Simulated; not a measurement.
CH₄O: molecular dynamics (part 3 of 3)

Continued. System: CH₄O (disordered cell, 36 atoms in the cell). Method: DFT r2SCAN-D3(BJ), scalar-relativistic, plane waves, PAW, no spin polarisation; cutoff 500 eV, 1×1×1 k-mesh, Fermi–Dirac smearing of 0.05 eV. It belongs to a series of runs on one base structure; here: dynamics from the last frame of the run before.

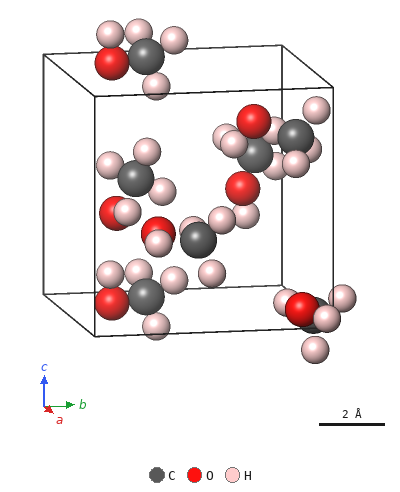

Fig. 1: The geometry at step 42 of the log (spheres-only view of the cell of the calculation, seen slightly off an axis).

### Trajectory as extended XYZ, continued
```
36
Lattice="7.6186 0.0000 0.0000 0.0000 7.6186 0.0000 0.0000 0.0000 7.6186" Properties=species:S:1:pos:R:3:forces:R:3 step=14 time_fs=10.5 energy=-5304.46824 temperature=248.5
C     4.6110    3.9804    2.2609    0.5764  -1.5634  -2.5668
O     4.7778    2.6016    2.6726    1.3896   0.1966   0.2682
H     3.5647    4.1454    2.2456   -1.0134   0.1949   0.1894
H     5.7353    2.3443    2.6921   -1.2916   0.6279  -0.0643
H     5.0899    4.7115    2.8465    0.7626   0.6420   1.1189
H     4.9578    4.1015    1.1847   -0.2594  -0.1033   1.1403
C     6.9745    7.2061    0.4864    0.9905  -1.5577  -1.9421
O     8.2241    6.4714    0.6774   -0.3799   0.1664   0.4097
H     6.1232    6.5887    0.7650    0.2226  -0.0901   0.4760
H     8.8872    6.9037    0.1136   -0.2581  -0.0522   0.2962
H     6.9960    8.1542    0.9669   -0.0363   0.7830   0.3226
H     6.9254    7.2660   -0.6158   -0.5148   0.7418   0.4847
C     1.4847    2.4902    3.9473    0.1790  -1.1561   0.0745
O     2.1890    1.8898    2.8440   -0.3598   0.0272   0.7715
H     0.5612    1.9084    4.1092    0.1092   0.4705  -0.0816
H     3.0997    1.8511    3.1433    0.5287  -0.0226  -0.4470
H     2.0520    2.4386    4.8919   -0.0395  -0.1238  -0.3199
H     1.3160    3.5151    3.7139   -0.5017   0.9571  -0.0790
C     3.7562    7.3362    5.3597   -0.1286  -0.1794   0.1885
O     3.2297    6.0687    5.7534    0.3737   0.8723   1.5520
H     3.7717    8.0442    6.2048    0.1350  -0.5933  -0.1157
H     2.9933    5.6263    4.9607   -0.4566  -0.6139  -1.1936
H     4.7443    7.1749    4.9383    0.3617   0.3594   0.0074
H     3.1200    7.7782    4.6064   -0.1590   0.1764  -0.4093
C     0.8978    3.1304    0.0452    2.6201   0.4528   0.2776
O     1.5902    1.8199    0.0621   -0.2158   1.4240  -0.1483
H     0.5776    3.3801   -0.9927    0.3740  -0.1742   0.8764
H     2.1658    1.8857    0.8479   -0.5046  -0.2637  -0.1398
H     0.0734    3.0979    0.7136   -1.0923  -0.1149   0.4635
H     1.6040    3.9564    0.5110   -1.2905  -1.4295  -1.3447
C     0.5843    6.5671    4.2150   -0.1851   1.2701   0.3456
O     1.5467    6.0723    3.3041   -0.2370  -0.2368   0.1426
H     1.1380    7.0098    5.0805   -0.5021  -0.4286  -0.6026
H     1.1809    6.1170    2.3980    0.0776   0.1484   0.0181
H    -0.0238    7.4198    3.7711    0.5116  -1.0346   0.3485
H    -0.0944    5.7879    4.6165    0.2138   0.2273  -0.3175
36
Lattice="7.6186 0.0000 0.0000 0.0000 7.6186 0.0000 0.0000 0.0000 7.6186" Properties=species:S:1:pos:R:3:forces:R:3 step=28 time_fs=21.0 energy=-5304.30693 temperature=213.6
C     4.5676    3.9660    2.3184    1.1134  -0.4446  -1.9277
O     4.8248    2.6144    2.6750    2.2842  -0.4880  -0.1113
H     3.5337    4.1781    2.3829   -1.1161  -0.0435  -0.0658
H     5.8252    2.5330    2.5477   -2.1207  -0.2338   0.4449
H     5.0805    4.6062    2.9854    0.6381   0.9591   0.6848
H     4.9529    4.1158    1.2631   -0.6446   0.2401   1.0194
C     6.9893    7.1576    0.3660   -0.1514  -0.2691  -0.1483
O     8.2063    6.4825    0.7058    0.3346   0.5440  -0.6452
H     6.2131    6.5302    0.7891   -0.3089  -0.1359  -0.3721
H     8.9510    7.0112    0.3649   -0.4222  -0.1818   0.0470
H     6.9051    8.1038    0.8503    0.1890   0.8757   0.6326
H     6.8160    7.3978   -0.7063    0.3565  -0.7521   0.4547
C     1.5113    2.5560    3.8850    0.4048  -1.2939   1.1408
O     2.2507    1.8733    2.8889   -0.7685  -0.1323  -0.8014
H     0.5903    1.9927    4.1409    0.4958  -0.1023  -0.0692
H     3.1844    1.7564    3.0954   -0.0013   0.4325   0.2818
H     2.1289    2.6289    4.7926   -0.3747   0.0680  -0.0345
H     1.1672    3.5256    3.6174    0.1696   1.0904  -0.7023
C     3.6920    7.3057    5.3283    0.5035   0.1257   1.9191
O     3.1872    6.0508    5.7990    0.1982  -0.4000  -1.5619
H     3.8790    7.8754    6.2619   -0.1990  -0.0217  -0.5964
H     2.9689    5.5403    4.9803    0.0573   0.5005   0.9486
H     4.6513    7.2725    4.8166    0.1632  -0.4691  -0.2516
H     2.9880    7.8319    4.7198   -0.5230   0.2969  -0.4194
C     0.9483    3.0731    0.0502    1.1502   2.9296  -2.0566
O     1.5848    1.8611   -0.0041    2.0809  -1.6708   1.2398
H     0.7369    3.2851   -1.0235   -0.1634   0.2749   0.5800
H     2.2056    1.7611    0.7645   -1.1174   0.2739  -0.6100
H    -0.0088    3.0366    0.5047   -0.9385   0.0743   1.0985
H     1.5800    4.0157    0.3684   -1.1085  -1.9362  -0.0968
C     0.5843    6.6162    4.2651   -0.6130   0.1683  -0.1640
O     1.5217    6.0557    3.3377   -0.0321   0.1739   0.9168
H     1.1261    7.0599    5.1351   -0.4927  -0.2959  -0.8204
H     1.1368    6.1507    2.4602   -0.0881   0.0512  -0.5137
H    -0.0703    7.3868    3.7511    0.7589  -0.6516   0.6396
H    -0.0851    5.8133    4.6490    0.2860   0.4440  -0.0802
36
Lattice="7.6186 0.0000 0.0000 0.0000 7.6186 0.0000 0.0000 0.0000 7.6186" Properties=species:S:1:pos:R:3:forces:R:3 step=42 time_fs=31.5 energy=-5304.45441 temperature=245.3
C     4.5460    3.9756    2.3697    0.8694  -0.1416  -1.1040
O     4.8859    2.6178    2.6815    0.1557  -0.0728  -0.4363
H     3.4984    4.0346    2.5003   -1.0632   0.1835   0.1144
H     5.8246    2.4269    2.5500   -0.2972   0.3241   0.0185
H     5.0232    4.6220    3.0618    0.4427   0.7986   0.7395
H     4.7753    4.3584    1.3358   -0.0140  -0.8940   0.7073
C     6.9927    7.1224    0.2958   -0.3280  -1.0667  -1.1059
O     8.1932    6.5077    0.7135    0.7070  -0.1589   0.1343
H     6.1768    6.4626    0.5801   -0.0836   0.0347   0.2646
H     8.8981    7.1416    0.5243    0.0075  -0.1188  -0.2585
H     6.9134    8.0602    0.7834   -0.4750   1.1107   0.1468
H     6.9205    7.1930   -0.8169    0.2093   0.3265   0.7771
C     1.5490    2.6178    3.8482    0.0636  -1.2215   0.6045
O     2.2840    1.8465    2.9056    0.8335  -0.1815   0.3063
H     0.6974    1.9830    4.1418   -0.0923   0.5954  -0.0636
H     3.2314    1.9892    3.1028   -0.2517  -0.3310  -0.5055
H     2.0878    2.8611    4.7838    0.1149  -0.3160  -0.4671
H     1.3009    3.5177    3.3557   -0.8757   1.2466  -0.1659
C     3.6388    7.2787    5.3463    0.4343  -0.0584   0.6297
O     3.1656    6.0398    5.8152   -0.8691  -1.6366  -0.7431
H     3.9460    7.8729    6.2359   -0.0257  -0.4421  -0.6518
H     2.8026    5.4873    5.0518    0.7517   1.4527   1.2624
H     4.4555    7.1088    4.6569    0.5609   0.2896  -0.1188
H     2.8856    7.8280    4.8215   -0.5133   0.4725  -0.3553
C     0.9367    3.0828   -0.0276    1.9866   1.3077   1.5211
O     1.6436    1.8385   -0.0539   -0.0695  -0.1240   0.9681
H     0.6770    3.4587   -1.0255    0.3597  -0.2484   0.3426
H     1.9136    1.7257    0.9006   -0.1254   0.0887  -1.0807
H     0.0581    3.0304    0.5839   -0.9764  -0.2875   0.1764
H     1.6020    3.8299    0.5832   -1.1076  -0.7454  -1.5737
C     0.5712    6.6336    4.2838   -0.8052   0.8846   0.5202
O     1.4866    6.0464    3.3924    0.4362  -0.2195   0.6148
H     1.1169    7.1354    5.1204   -0.4533  -0.5045  -0.6408
H     1.1874    6.2025    2.4970   -0.3112   0.0357  -0.6691
H    -0.0537    7.4311    3.7824    0.4879  -0.8203   0.3920
H    -0.1087    5.8701    4.7317    0.3161   0.4375  -0.3003
36
Lattice="7.6186 0.0000 0.0000 0.0000 7.6186 0.0000 0.0000 0.0000 7.6186" Properties=species:S:1:pos:R:3:forces:R:3 step=56 time_fs=42.0 energy=-5304.29916 temperature=211.0
C     4.5344    4.0007    2.4540    0.4729  -1.2932  -2.2300
O     4.9385    2.6233    2.6712   -2.7519   0.8760   0.9768
H     3.4848    4.0036    2.5984   -1.0050   0.1033   0.0846
H     5.8387    2.5070    2.5488    2.5778  -0.1450  -0.3676
H     4.9363    4.7407    3.1017    0.8825   0.3736   0.6291
H     4.7200    4.1916    1.3687   -0.0909   0.4571   0.8685
C     6.9627    7.0832    0.2325    0.9675  -0.6206  -1.3610
O     8.2140    6.5313    0.7282   -0.9044   0.4538   0.5157
H     6.1282    6.4442    0.4912    0.1377  -0.3710  -0.0415
H     8.8741    7.1671    0.4387    0.3064   0.0304  -0.1958
H     6.7198    8.0751    0.5429    0.1989   0.8149   0.8108
H     7.1138    7.1709   -0.8570   -0.6807  -0.2462   0.3329
C     1.5758    2.6782    3.7917    0.8000  -0.7706   0.8846
O     2.3253    1.8083    2.9269   -0.8094   0.1768  -0.3723
H     0.6560    2.1907    4.1549    0.5677  -0.5096  -0.0155
H     3.2690    2.0652    2.8490   -0.5562  -0.1237   0.3412
H     2.2183    2.9425    4.6518   -0.4909  -0.0823  -0.1151
H     1.1964    3.5804    3.3653    0.2578   0.8686  -0.8861
C     3.6013    7.2535    5.3423    1.5412   0.4213   1.3592
O     3.1376    6.0047    5.8511   -0.4544   0.0995  -1.3912
H     4.0961    7.8398    6.1552   -0.5363  -0.5632  -0.3548
H     2.6650    5.6786    5.0459    0.3490  -0.2087   1.0013
H     4.3653    7.1323    4.5791    0.1269  -0.2049  -0.3229
H     2.8211    7.8533    4.9385   -0.6380   0.5056  -0.3345
C     0.9351    3.1019   -0.0341    2.4506   0.3438  -0.3964
O     1.6914    1.8101   -0.0889   -1.0122   1.4993   0.4392
H     0.7360    3.4676   -1.0510    0.0925  -0.4755   0.2214
H     1.7738    1.6376    0.8660    0.4277  -0.0885  -0.0729
H     0.0061    2.9145    0.4579   -0.6391   0.2170   0.5599
H     1.5848    3.9402    0.4438   -1.2416  -1.4898  -0.4345
C     0.5276    6.6599    4.3060   -0.4285   0.5043   0.3076
O     1.4638    6.0310    3.4441   -0.1052  -0.0357   0.2579
H     1.0931    7.1557    5.1276   -0.6187  -0.2818  -0.5536
H     1.1717    6.1852    2.5345   -0.0137  -0.0144  -0.2622
H    -0.0792    7.4284    3.7620    0.4659  -0.5333   0.4237
H    -0.1704    5.9234    4.7651    0.3541   0.3126  -0.3064
36
Lattice="7.6186 0.0000 0.0000 0.0000 7.6186 0.0000 0.0000 0.0000 7.6186" Properties=species:S:1:pos:R:3:forces:R:3 step=70 time_fs=52.5 energy=-5304.35698 temperature=222.6
C     4.5208    3.9895    2.4954    1.3143   0.7333  -1.2993
O     4.9774    2.6574    2.6875   -1.2573  -0.1292  -0.1612
H     3.4868    4.0928    2.7014   -0.8596  -0.0949   0.3023
H     5.9018    2.7164    2.5255    1.1400  -0.4201  -0.1192
H     5.0983    4.6032    3.1513    0.0653   0.8398   0.6487
H     4.7115    4.3853    1.4620   -0.2542  -0.5916   0.5758
C     6.9703    7.0444    0.1423    0.1990  -1.0300   0.4256
O     8.2043    6.5893    0.7559   -0.0868   0.0376  -0.8977
H     6.2546    6.2851    0.4305   -0.4252   0.0743   0.1580
H     8.9170    7.0045    0.2615    0.2334  -0.0106  -0.0370
H     6.7388    7.9832    0.5948   -0.5218   0.7730  -0.0167
H     6.9173    7.0846   -0.9581    0.6249   0.1078   0.5067
C     1.6330    2.7291    3.7343    0.7167  -1.3226   1.2232
O     2.3091    1.7733    2.9331    0.3531  -0.0533  -0.4894
H     0.8126    2.1249    4.1386   -0.4699   0.7627  -0.1396
H     3.2222    2.0588    2.7925    0.0637  -0.2522   0.0951
H     2.2277    3.0289    4.6309   -0.1326  -0.1497  -0.5905
H     1.3946    3.6066    3.1738   -0.6926   0.5995  -0.1972
C     3.6071    7.2459    5.3470    0.2692  -0.8707   1.4144
O     3.1057    5.9883    5.8589    1.1159   1.0042   1.1468
H     4.1451    7.6808    6.2250   -0.1876  -0.1778  -0.9812
H     2.5428    5.5790    5.2336   -0.7400  -0.3755  -1.3281
H     4.2357    7.1036    4.4759    0.3969  -0.0429  -0.0447
H     2.8166    7.9041    5.0630   -0.5631   0.5373  -0.1383
C     0.9801    3.0392   -0.0573    0.2089   1.8450   0.1766
O     1.6881    1.8537   -0.0974    0.3627  -0.9390  -0.8055
H     0.8346    3.2362   -1.1178   -0.0945   0.7689   0.1360
H     1.9811    1.5558    0.7481    0.1259   0.0962   1.3763
H    -0.0133    2.9970    0.3782   -0.4474  -0.5117   0.3201
H     1.4719    3.9298    0.4871   -0.2279  -1.2575  -0.9873
C     0.4698    6.6844    4.3194   -0.3100   0.0317  -0.2262
O     1.4354    6.0153    3.4970   -0.2640   0.3446  -0.1011
H     0.9591    7.2080    5.1698   -0.1737  -0.4323  -0.6330
H     1.1753    6.1422    2.5603    0.0705   0.0895   0.4567
H    -0.1001    7.4346    3.7335    0.2648  -0.3586   0.2994
H    -0.2381    5.9334    4.7216    0.1831   0.3744  -0.0687
```

### Summary

| quantity | value |
| --- | --- |
| outcome | finished |
| mean temperature over the second half | 235 K |
| trajectory | 70 steps, 52.5 fs |
| ensemble | nve |
| temperature in the input | 300.0 K |
| time step | 0.75 fs |
| electrons treated | 84 |
| potential energy (free energy of the electrons) (last step) | −5304.3570 eV |
| Fermi energy (last step) | −0.359 eV |
| largest force (length of the vector) (last step) | 1.988 eV/Å |
| hardware | 1 thread of Intel Xeon (Sapphire Rapids), 16 GiB of memory available, shared host |
| wall time | 14 min |
| peak memory | 0.91 GiB |

Notes on the run: the dispersion correction has no parameters fitted for this combination and takes those fitted for r2SCAN with other terms. The input asks for low accuracy. The k-point mesh may be coarse for a cell of this size, so the results may not be converged. So short a trajectory is not equilibrated.
